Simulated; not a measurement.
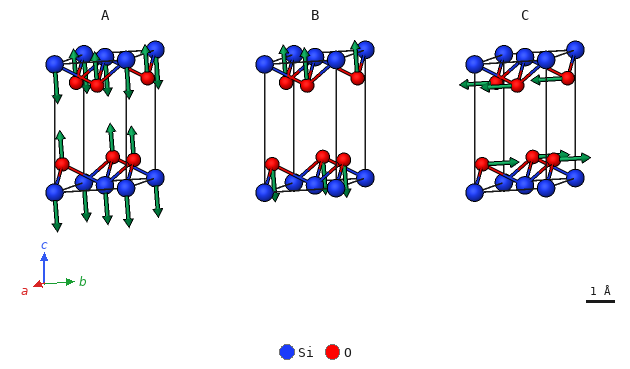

Three optical modes of a crystal of SiO₂ (a generated structure) at the zone centre, in no order (one member of each degenerate set). The green arrows are the displacements of the atoms (eigenvector over the root of the mass), of arbitrary overall length and sign. The picture is a ball-and-stick view of the conventional cell (2 times the calculation's cell), seen from a free direction. Lengths and directions refer to the drawn axes.

The calculation used DFT PBE+D3(BJ), scalar-relativistic, plane waves, PAW. Settings: plane-wave cutoff 420 eV; k-point mesh 10 × 10 × 6; occupations fixed; no spin polarisation.

Frequencies are those without the non-analytic (LO–TO) term.

Order them from the lowest to the highest frequency (imaginary ones first).

Answer. C (538 cm⁻¹), B (694 cm⁻¹), A (834 cm⁻¹). C, doubly degenerate: The Si atoms stay at rest; all motion is along b; atoms of one kind move against one another, with no net shift of their sublattice. B, A_g: The Si atoms stay at rest; all motion is along [1 0 3]; atoms of one kind move against one another, with no net shift of their sublattice. A, B_u: The Si sublattice moves against the O sublattice, along [1 0 3]; the kinetic energy is shared as Si 53 %, O 47 %.

Time and hardware: the PBE+D3(BJ) phonon run behind this needed 1.8 min of wall time on one thread of AMD EPYC 7R43 (Zen 3), with a peak memory of 0.71 GiB. Launch command: `dft run input.yaml --threads 1 --pin off --max-ram 2560MiB --backend cpu --events-out ev --progress --plain --runs-dir out`. The host was shared, and the program was a development build.
